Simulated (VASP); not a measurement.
## Workfunction calculation of GaN (part 2 of 2)

Continued. System: GaN (2 atoms in the cell). Method: Kohn-Sham DFT of a periodic cell, PBE, spin-orbit coupling, VASP PAW PBE potentials, recommended (VASP 6.6.1); cutoff 520 eV, 12×12×1 k-mesh, Gaussian smearing of 0.03 eV, non-collinear spins. 

Geometry of the input (Å; fractional positions):
```
3.1852  0.0000  0.0000
-1.5926  2.7585  0.0000
0.0000  0.0000  16.0000
Ga 0.3333  0.6667  0.5000
N  0.6667  0.3333  0.5000
```

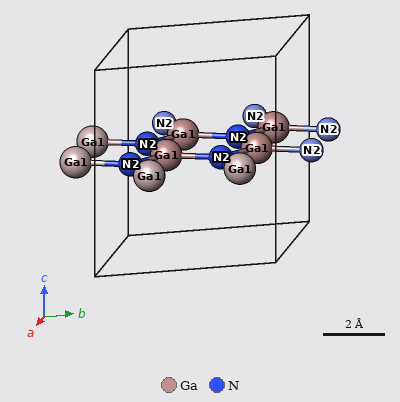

The input geometry (ball-and-stick view of the 2 × 2 repeat of the cell, with the vacuum cut short, seen slightly off an axis; neighbours outside the cell are drawn fainter; atoms are numbered from 1 in the order of the input).

**Parts of OUTCAR, continued**
```
  energy without entropy =      -11.45345826  energy(sigma->0) =      -11.45345826

 E-fermi :  -3.4526     XC(G=0):  -2.7390     alpha+bet : -2.1782

 val. band max:       -3.6258962262   @ k =   0.3333   0.3333   0.0000
 cond. band min:      -1.3260995007   @ k =   0.0000   0.0000   0.0000
 fundamental gap:      2.2997967254
 Fermi energy:        -3.4526090782

 k-point     1 :       0.0000    0.0000    0.0000
  band No.  band energies     occupation
      1     -18.9971      1.00000
      2     -18.9971      1.00000
      3     -17.1868      1.00000
      4     -17.1868      1.00000
      5     -16.8272      1.00000
      6     -16.8272      1.00000
      7     -16.7923      1.00000
      8     -16.7923      1.00000
      9     -16.5459      1.00000
     10     -16.5459      1.00000
     11     -15.9869      1.00000
     12     -15.9869      1.00000
     13      -6.2785      1.00000
     14      -6.2785      1.00000
     15      -3.8826      1.00000
     16      -3.8826      1.00000
     17      -3.8732      1.00000
     18      -3.8732      1.00000
     19      -1.3261      0.00000
     20      -1.3261      0.00000
     21       1.1864      0.00000
     22       1.1865      0.00000
     23       1.4736      0.00000
     24       1.4742      0.00000
     25       2.4827      0.00000
     26       2.8593      0.00000

 k-point     2 :       0.0833    0.0000    0.0000
  band No.  band energies     occupation
      1     -18.9419      1.00000
      2     -18.9419      1.00000
      3     -17.1775      1.00000
      4     -17.1775      1.00000
      5     -16.8508      1.00000
      6     -16.8508      1.00000
      7     -16.7625      1.00000
      8     -16.7625      1.00000
      9     -16.5506      1.00000
     10     -16.5506      1.00000
     11     -15.9539      1.00000
     12     -15.9539      1.00000
     13      -6.1659      1.00000
     14      -6.1659      1.00000
     15      -4.4984      1.00000
     16      -4.4984      1.00000
     17      -4.0241      1.00000
     18      -4.0241      1.00000
     19      -0.8854      0.00000
     20      -0.8854      0.00000
     21       1.2804      0.00000
     22       1.2804      0.00000
     23       1.6462      0.00000
     24       1.6456      0.00000
     25       2.7093      0.00000
     26       3.0486      0.00000

 k-point     3 :      -0.0833    0.0000    0.0000
  band No.  band energies     occupation
      1     -18.9419      1.00000
      2     -18.9419      1.00000
      3     -17.1775      1.00000
      4     -17.1775      1.00000
      5     -16.8508      1.00000
      6     -16.8508      1.00000
      7     -16.7625      1.00000
      8     -16.7625      1.00000
      9     -16.5506      1.00000
     10     -16.5506      1.00000
     11     -15.9539      1.00000
     12     -15.9539      1.00000
     13      -6.1659      1.00000
     14      -6.1659      1.00000
     15      -4.4984      1.00000
     16      -4.4984      1.00000
     17      -4.0241      1.00000
     18      -4.0241      1.00000
     19      -0.8854      0.00000
     20      -0.8854      0.00000
     21       1.2804      0.00000
     22       1.2804      0.00000
     23       1.6466      0.00000
     24       1.6455      0.00000
     25       2.7443      0.00000
     26       3.0756      0.00000

 k-point     4 :       0.1667    0.0000    0.0000
  band No.  band energies     occupation
      1     -18.7950      1.00000
      2     -18.7950      1.00000
      3     -17.1539      1.00000
      4     -17.1539      1.00000
      5     -16.8698      1.00000
      6     -16.8698      1.00000
      7     -16.7195      1.00000
      8     -16.7195      1.00000
      9     -16.5610      1.00000
     10     -16.5610      1.00000
     11     -15.8472      1.00000
     12     -15.8472      1.00000
     13      -5.8410      1.00000
     14      -5.8410      1.00000
     15      -5.7454      1.00000
     16      -5.7454      1.00000
     17      -4.4018      1.00000
     18      -4.4018      1.00000
     19      -0.1157      0.00000
     20      -0.1157      0.00000
     21       1.5257      0.00000
     22       1.5259      0.00000
     23       2.1171      0.00000
     24       2.1173      0.00000
     25       3.1275      0.00000
     26       3.3529      0.00000

 k-point     5 :      -0.1667    0.0000    0.0000
  band No.  band energies     occupation
      1     -18.7950      1.00000
      2     -18.7950      1.00000
      3     -17.1539      1.00000
      4     -17.1539      1.00000
      5     -16.8698      1.00000
      6     -16.8698      1.00000
      7     -16.7195      1.00000
      8     -16.7195      1.00000
      9     -16.5610      1.00000
     10     -16.5610      1.00000
     11     -15.8472      1.00000
     12     -15.8472      1.00000
     13      -5.8410      1.00000
     14      -5.8410      1.00000
     15      -5.7454      1.00000
     16      -5.7454      1.00000
     17      -4.4018      1.00000
     18      -4.4018      1.00000
     19      -0.1157      0.00000
     20      -0.1157      0.00000
     21       1.5257      0.00000
     22       1.5257      0.00000
     23       2.1176      0.00000
     24       2.1177      0.00000
     25       3.3068      0.00000
     26       3.3181      0.00000

 [... the levels of 18 k-points are left out ...]

 k-point    24 :      -0.2500   -0.1667    0.0000
  band No.  band energies     occupation
      1     -18.4280      1.00000
      2     -18.3459      1.00000
      3     -17.1204      1.00000
      4     -17.1071      1.00000
      5     -16.9326      1.00000
      6     -16.7216      1.00000
      7     -16.6708      1.00000
      8     -16.6385      1.00000
      9     -16.5672      1.00000
     10     -16.5291      1.00000
     11     -15.2316      1.00000
     12     -15.1188      1.00000
     13      -8.4664      1.00000
     14      -8.4608      1.00000
     15      -6.2560      1.00000
     16      -6.2003      1.00000
     17      -4.5138      1.00000
     18      -4.5109      1.00000
     19       1.7177      0.00000
     20       1.7185      0.00000
     21       2.0558      0.00000
     22       2.0618      0.00000
     23       4.1261      0.00000
     24       4.1966      0.00000
     25       4.7162      0.00000
     26       5.0257      0.00000

 [... further k-points ...]

------------------------ aborting loop because EDIFF is reached ----------------------------------------

  FORCE on cell =-STRESS in cart. coord.  units (eV):
  Direction    XX          YY          ZZ          XY          YZ          ZX
  --------------------------------------------------------------------------------------
  -------------------------------------------------------------------------------------
  Total        0.8715477      0.8715477     -0.0113909      0.0000000      0.0000000      0.0000000
  in kB        9.9327763      9.9327763     -0.1298188      0.0000000      0.0000000      0.0000000
  external PRESSURE =       6.5785780 kB  Pullay stress =       0.0000000 kB

 VOLUME and BASIS-vectors are now :
 -----------------------------------------------------------------------------
  energy-cutoff  :      520.00
  volume of cell :      140.58
      direct lattice vectors                 reciprocal lattice vectors
     3.185225883  0.000000000  0.000000000     0.313949477  0.181258815  0.000000000
    -1.592612942  2.758486530  0.000000000     0.000000000  0.362517630  0.000000000
     0.000000000  0.000000000 16.000000000     0.000000000  0.000000000  0.062500000

 POSITION                                       TOTAL-FORCE (eV/Angst)
 -----------------------------------------------------------------------------------
     -0.00000      1.83899      8.00000        -0.000000      0.000000      0.000000
      1.59261      0.91949      8.00000         0.000000     -0.000000      0.000000
 -----------------------------------------------------------------------------------
    total drift:                               -0.000474      0.000274      0.000000

  FREE ENERGIE OF THE ION-ELECTRON SYSTEM (eV)
  ---------------------------------------------------
  free  energy   TOTEN  =       -11.4534582633 eV

  energy  without entropy=      -11.4534582633  energy(sigma->0) =      -11.45345826

 vacuum level on the upper side and lower side of the slab         1.658         1.658

 Spin-Orbit-Coupling matrix elements

 Ion:    1  E_soc:     -0.0112767
 l=   1
     0.0000000    -0.0009790    -0.0011623
    -0.0009790     0.0000000    -0.0009790
    -0.0011623    -0.0009790     0.0000000
 l=   2
     0.0000000    -0.0001635     0.0000000    -0.0001635    -0.0006726
    -0.0001635     0.0000000    -0.0005162    -0.0001592    -0.0001635
     0.0000000    -0.0005162     0.0000000    -0.0005162     0.0000000
    -0.0001635    -0.0001592    -0.0005162     0.0000000    -0.0001635
    -0.0006726    -0.0001635     0.0000000    -0.0001635     0.0000000
 l=   3
     0.0000000     0.0000000     0.0000000     0.0000000     0.0000000     0.0000000     0.0000000
     0.0000000     0.0000000     0.0000000     0.0000000     0.0000000     0.0000000     0.0000000
     0.0000000     0.0000000     0.0000000     0.0000000     0.0000000     0.0000000     0.0000000
     0.0000000     0.0000000     0.0000000     0.0000000     0.0000000     0.0000000     0.0000000
     0.0000000     0.0000000     0.0000000     0.0000000     0.0000000     0.0000000     0.0000000
     0.0000000     0.0000000     0.0000000     0.0000000     0.0000000     0.0000000     0.0000000
     0.0000000     0.0000000     0.0000000     0.0000000     0.0000000     0.0000000     0.0000000

 Ion:    2  E_soc:     -0.0001075
 l=   1
     0.0000000    -0.0000190    -0.0000158
    -0.0000190     0.0000000    -0.0000190
    -0.0000158    -0.0000190     0.0000000
 l=   2
     0.0000000     0.0000000     0.0000000     0.0000000     0.0000000
     0.0000000     0.0000000     0.0000000     0.0000000     0.0000000
     0.0000000     0.0000000     0.0000000     0.0000000     0.0000000
     0.0000000     0.0000000     0.0000000     0.0000000     0.0000000
     0.0000000     0.0000000     0.0000000     0.0000000     0.0000000
 l=   3
     0.0000000     0.0000000     0.0000000     0.0000000     0.0000000     0.0000000     0.0000000
     0.0000000     0.0000000     0.0000000     0.0000000     0.0000000     0.0000000     0.0000000
     0.0000000     0.0000000     0.0000000     0.0000000     0.0000000     0.0000000     0.0000000
     0.0000000     0.0000000     0.0000000     0.0000000     0.0000000     0.0000000     0.0000000
     0.0000000     0.0000000     0.0000000     0.0000000     0.0000000     0.0000000     0.0000000
     0.0000000     0.0000000     0.0000000     0.0000000     0.0000000     0.0000000     0.0000000
     0.0000000     0.0000000     0.0000000     0.0000000     0.0000000     0.0000000     0.0000000

 total charge

# of ion       s       p       d       tot
------------------------------------------
    1        0.840   0.926  10.170  11.936
    2        1.220   2.528   0.000   3.747
--------------------------------------------------
tot          2.060   3.454  10.170  15.684

 magnetization (x)

# of ion       s       p       d       tot
------------------------------------------
    1        0.000   0.000   0.000   0.000
    2       -0.000   0.000   0.000   0.000
--------------------------------------------------
tot         -0.000   0.000   0.000   0.000

 magnetization (y)

# of ion       s       p       d       tot
------------------------------------------
    1       -0.000   0.000  -0.000   0.000
    2       -0.000   0.000   0.000   0.000
--------------------------------------------------
tot         -0.000   0.000  -0.000   0.000

 magnetization (z)

# of ion       s       p       d       tot
------------------------------------------
    1       -0.000  -0.000   0.000  -0.000
    2        0.000   0.000   0.000   0.000
--------------------------------------------------
tot         -0.000  -0.000   0.000  -0.000
```

**CONTCAR**
```
GaN
   1.00000000000000
     3.1852258833999998    0.0000000000000000    0.0000000000000000
    -1.5926129416999999    2.7584865296999999    0.0000000000000000
     0.0000000000000000    0.0000000000000000   16.0000000000000000
  Ga              N
     1     1
Direct
     0.3333330000000032    0.6666669999999968    0.5000000000000000
     0.6666669999999968    0.3333330000000032    0.5000000000000000

  0.00000000E+00  0.00000000E+00  0.00000000E+00
  0.00000000E+00  0.00000000E+00  0.00000000E+00
```

**Summary**

```csv
quantity,value
outcome,converged
electrons treated,18
free energy,−11.4535 eV
Fermi energy of the self-consistent step,−3.453 eV
gap on the k-point mesh,2.30 eV
largest force (length of the vector),under 0.001 eV/Å
hardware,"4 threads of Intel Xeon @ 2.50GHz (Skylake/Cascade Lake), 64 GiB of memory available, shared host"
wall time,2.5 min (CPU time 10 min)
peak memory,0.6 GiB
```
